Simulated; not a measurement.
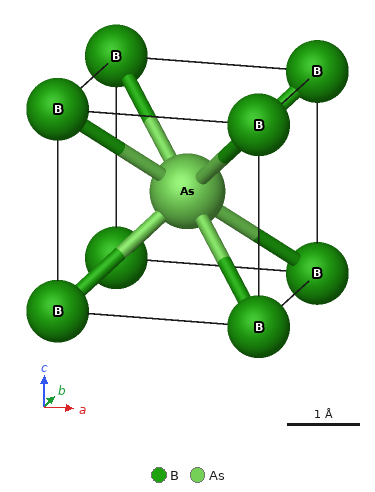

Fig. 1: The input geometry (ball-and-stick view of the cell of the calculation, seen slightly off an axis). Near neighbours in the crystal (not all of them lie inside the picture): B has 8 As at 2.53 Å; As has 8 B at 2.53 Å.

## Single-point calculation of BAs

The run: single-point calculation of BAs (Pm-3m, 2 atoms in the cell). Method and program: DFT, r2SCAN, plane waves, PAW, no spin polarisation.

The structure was built on a prototype by a generator. The geometry comes from this level: r2SCAN. It belongs to a series of runs on one base structure; here: scf.occupations = gaussian 0.2.

Output:
```
scf.n_extra_bands = 4 over 9 filled bands (N_el = 18.0): the run solves 13 bands
Engine: dft, x86_64-unknown-linux-gnu
Pseudopotentials: kind: paw
Pseudopotential: B, paw, valence charge 3, recommended cutoff 500 eV (meta_gga), B.paw
Pseudopotential: As, paw, valence charge 15, recommended cutoff 500 eV (meta_gga), As.paw
Functional definition: r2SCAN
  parameter k0 = 0.174
  parameter k1 = 0.065
  parameter a1 = 4.9479
  exchange = r2scan_x(k0 = k0, k1 = k1, a1 = a1)
  correlation = r2scan_c
Crystal: 2 atoms, lattice volume = 25.029 Å³
Basis set: ecut = 500 eV, 619 PW (Γ), exchange–correlation on 96×96×96 points (64 copies of the dense FFT grid, shifted against one another)
Bands: 13, of which v1, the nominal top of the filled ones, is band 9 counted from 1 (8 counted from 0)
Symmetry: 48 space group operations
Space group: Pm-3m (ITA 221), of the structure as read, at distance tolerance 2.9e-5 Å
k-points: 20 of 216
Non-local potential: B, projectors of the file, l = 0: 2, l = 1: 2, l = 2: 1
Non-local potential: As, projectors of the file, l = 0: 2, l = 1: 2, l = 2: 3, l = 3: 1
PAW form: soft (Blöchl's): semilocal exchange-correlation on the pseudo side does not see the compensation charge
PAW frozen core: B, regenerated for the run's functional (the file was generated under x = pbe(κ = 0.804, μ = 0.2195149727645171), c = pbe(β = 0.06672455060314922))
PAW frozen core: As, regenerated for the run's functional (the file was generated under x = pbe(κ = 0.804, μ = 0.2195149727645171), c = pbe(β = 0.06672455060314922))
PAW one-centre angular grid: B, 302 points (default); XC on 160 Gauss nodes
PAW one-centre angular grid: As, 590 points (default); XC on 160 Gauss nodes
Initial density: superposition of atomic densities (neutral atoms: chi_scale 0, normalization atom), corrected by the library's trained network
Initial wavefunctions: pseudopotential atomic-orbital guess
Functional: x = r2scan, c = r2scan; τ floored in thin density (d = 2e-4 eV/Å³)
SCF iter   1: F=—  HF=-5017.761498 eV  |F-HF|=—  |Δ(HF+E_count)|=         —  Δρ=9.00e-3  dr2=3.60e-2  dr2_τ=1.47e-2  ethr=1.77e-3  ⟨swp⟩=5.0  Hψ=1289  notcnv=0
preconditioner: auto → none  [metal: Δε(μ)=0.174 eV  Ē_g=11.183 eV  σ=0.200 eV  W_gap=0.44  n_scr=6 (ndim 8)  ℏωp=21.0 eV  f_vac=0.000  D(μ)=0.75/eV (n_scr^D=6)  sad-step TF]
SCF iter   2: F=—  HF=-5017.781009 eV  |F-HF|=—  |Δ(HF+E_count)|=   1.95e-2  Δρ=4.47e-3  dr2=7.91e-3  dr2_τ=9.25e-5  ethr=2.00e-4  ⟨swp⟩=2.8  Hψ=624  notcnv=0
SCF iter   3: F=—  HF=-5017.779743 eV  |F-HF|=—  |Δ(HF+E_count)|=   1.27e-3  Δρ=9.24e-4  dr2=1.53e-4  dr2_τ=2.79e-5  ethr=4.39e-5  ⟨swp⟩=2.0  Hψ=320  notcnv=0
SCF iter   4: F=—  HF=-5017.779802 eV  |F-HF|=—  |Δ(HF+E_count)|=   5.92e-5  Δρ=4.09e-4  dr2=2.07e-5  dr2_τ=5.68e-7  ethr=8.49e-7  ⟨swp⟩=1.9  Hψ=316  notcnv=0
SCF iter   5: F=—  HF=-5017.779857 eV  |F-HF|=—  |Δ(HF+E_count)|=   5.49e-5  Δρ=3.77e-5  dr2=2.53e-7  dr2_τ=3.11e-9  ethr=1.15e-7  ⟨swp⟩=2.2  Hψ=369  notcnv=0
SCF iter   6: F=-5017.779858 eV  HF=-5017.779858 eV  |F-HF|=2.68e-9  |Δ(HF+E_count)|=   7.47e-7  Δρ=5.38e-6  dr2=6.85e-9  dr2_τ=2.66e-10  ethr=5.56e-10  ⟨swp⟩=5.3  Hψ=1173  notcnv=0
SCF 1 converged in 6 iterations: F = -5017.779858 eV  dr2 = 6.85e-9
  greatest PAW one-centre occupation: 0.999 electrons in one spin orbital (limit 2), on the As atom at site 1 (counted from 0), in its partial waves of l = 2
SCF converged after 6 iterations
Free energy (F): -5017.779858 eV
Harris-Foulkes:  -5017.779858 eV  (|F-HF|=2.68e-9)
Internal energy: -5017.763597 eV  (E = F + TS)
E sigma→0 (E₀):  -5017.771727 eV
Entropy (-TS):   -0.016261 eV (-8.131 meV/atom)
Fermi energy:    12.730609 eV
--- Per-component energies (eV) ---
  E_band       = -192.892783
  E_kinetic    = 143.019069
  E_local      = -1540.247115  (includes V_loc(G=0)·N_el)
  E_nonlocal   = -656.284069
  E_hartree    = 879.536187
  E_xc         = -103.687477
  E_vxc        = -123.751086  (∫ρ·V_xc dr)
  E_paw        = -1926.823611  (= ΣΔE_a)
  E_vpaw       = 218.631126  (= ΣTr[D̂ρ^β])
  E_aug_tail   = -0.000006  (compensation charges beyond the density's cutoff)
  E_vtau       = 6.667699  (kinetic-family band-sum trace: ∫τ·v_τ [+ j·A + Jᵃ·Aᵃ] dr)
  E_ewald      = -1811.800725
  E_core_change = -1.475850  (= ΣΔE_core)
  E_smearing   = -0.016261  (= −TS)
  E_closure    = -0.000000  (closes the sum)
  Σ components = -5017.779858   (vs F -5017.779858, Δ=0.00e0)
--- Forces (eV/Å), atoms counted from 1 ---
  atom   1  B     -0.00000000     0.00000000    -0.00000000
  atom   2  As     0.00000000    -0.00000000     0.00000000
  max |Σ_I F_I| component: 4.44e-31 eV/Å
--- Stress (GPa, compression-positive) ---
        2.119970       0.000000      -0.000000
        0.000000       2.119970       0.000000
        0.000000       0.000000       2.119970
  P = ⅓ Tr σ = 2.1200 GPa (21.200 kbar)
--- Band table (eV; the first three rows and the last of 20) ---
  k-point 0: bands = ["-24.3649", "-24.3649", "-24.3123", "-24.3123", "-24.3123", "-3.9948", "11.7637", "11.7637", "11.7637", "12.6286", "18.8000", "18.8000", "22.8163"]
  k-point 1: bands = ["-24.3644", "-24.3532", "-24.3160", "-24.3160", "-24.3120", "-3.5259", "8.2180", "12.2467", "12.2467", "14.1157", "19.2795", "21.1327", "21.5826"]
  k-point 2: bands = ["-24.3633", "-24.3299", "-24.3232", "-24.3232", "-24.3114", "-2.1736", "4.2558", "13.6679", "13.6679", "15.3413", "18.8090", "18.8090", "19.3464"]
  k-point 19: bands = ["-24.3427", "-24.3427", "-24.3427", "-24.2909", "-24.2909", "5.2327", "9.4229", "9.4229", "9.4229", "9.8604", "10.6458", "10.6458", "10.6458"]
```

This output came from the following input.

The input:
```yaml
crystal:
  lattice:
    - [2.9251576879, 0.0, 0.0]
    - [0.0, 2.9251576879, 0.0]
    - [0.0, 0.0, 2.9251576879]
  atoms:
    - { symbol: B, position: [0.0, 0.0, 0.0] }
    - { symbol: As, position: [0.5, 0.5, 0.5] }
kpoints:
  mp_grid: { grid: [6, 6, 6] }
hamiltonian:
  xc: r2scan
scf:
  occupations: { method: gaussian, width: 0.2 }
  n_extra_bands: 4
output:
  forces: true
  stress: true
  eigenvalues: true
```

Run as:
```bash
dft run input.yaml --threads 4 --pin off --max-ram 3686MiB --backend cpu --events-out ev --progress --plain --runs-dir out
```

Summary:

| quantity | value |
| --- | --- |
| outcome | converged |
| space group (tolerance 0.01 Å) | Pm-3m (221) |
| electrons treated | 18 |
| free energy | −5017.7799 eV |
| Fermi energy | 12.731 eV |
| band gap | none (metallic) |
| pressure | 2.12 GPa |
| largest force (length of the vector) | under 0.001 eV/Å |
| hardware | 4 threads of an x86-64 CPU, shared host |
| wall time | 1.6 s (CPU time 3.8 s) |
| peak memory | 0.38 GiB |

Remarks:

Settings noted for this run: scf.occupations = gaussian 0.2.
